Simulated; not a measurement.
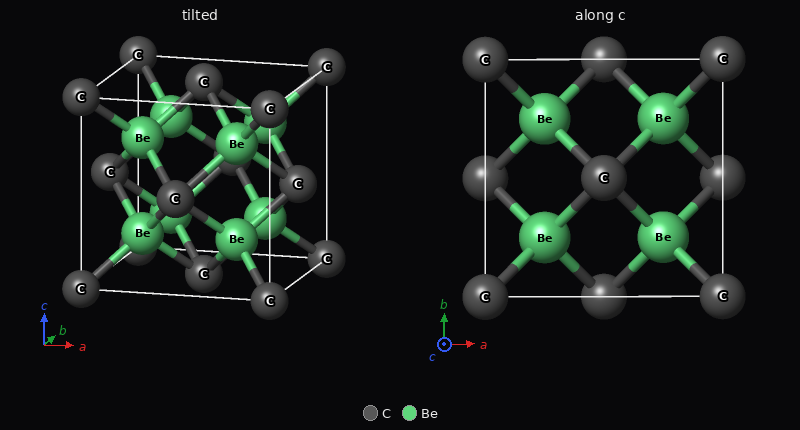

The image is a ball-and-stick drawing of a crystal, viewed slightly off an axis and along the c axis. Lines trace the edges of the drawn cell (a repeat of the simulation cell).

Be2C, a = 4.312 Å, b = 4.312 Å, c = 4.312 Å, α = 89.82°, β = 89.82°, γ = 89.82°. Strictly the space group is R-3m (No. 166, within 0.01 Å). It is a distorted form of a face-centred cubic structure, space group Fm-3m (No. 225) within 0.25 Å: antifluorite. The model was built from a structure type filled with these elements by a generator (whether the compound takes this form wasn't checked). The cell was then strained or its atoms displaced on purpose. A calculation with the program used it as input.

This one geometry was computed with an electronic-structure code (DFT, plane waves, PAW) at three levels of theory: r2SCAN, PBE and HSE06. It was relaxed with r2SCAN and then strained.

**Which level gives the highest pressure at this volume, and what does that say about its equilibrium volume?**

Highest: PBE (2.4 GPa), which points to the largest equilibrium volume. Lowest, with the smallest volume: HSE06 (-0.9 GPa). Levels within 0.5 GPa of each other can't be told apart.

**How does the band gap change with the level of theory?**

PBE: a gap of 1.17 eV, indirect; r2SCAN: a gap of 1.53 eV, indirect; HSE06: a gap of 1.91 eV, indirect.

**Collect the results in a table.**

| level | cutoff (eV) | k-mesh of the run's cell | gap (eV) | pressure (GPa) |
| --- | --- | --- | --- | --- |
| r2SCAN | 500 | 10×10×10 | 1.53 | 1.3 |
| PBE | 420 | 10×10×10 | 1.17 | 2.4 |
| HSE06 | 420 | 8×8×8 | 1.91 | -0.9 |

Gaps are taken on the k-mesh or band path of each run.

Wall times with 3 atoms in the input: PBE single point, 1.1 s; r2SCAN single point, 2 s; HSE06 single point, 29 s. They ran on 4 threads of Arm Neoverse N1. Launch command: `dft run input.yaml --threads 4 --pin off --max-ram 3686MiB --backend cpu --events-out ev --progress --plain --runs-dir out`. The times give a sense of scale, and aren't a controlled comparison. The hosts were shared, and the program was a development build.
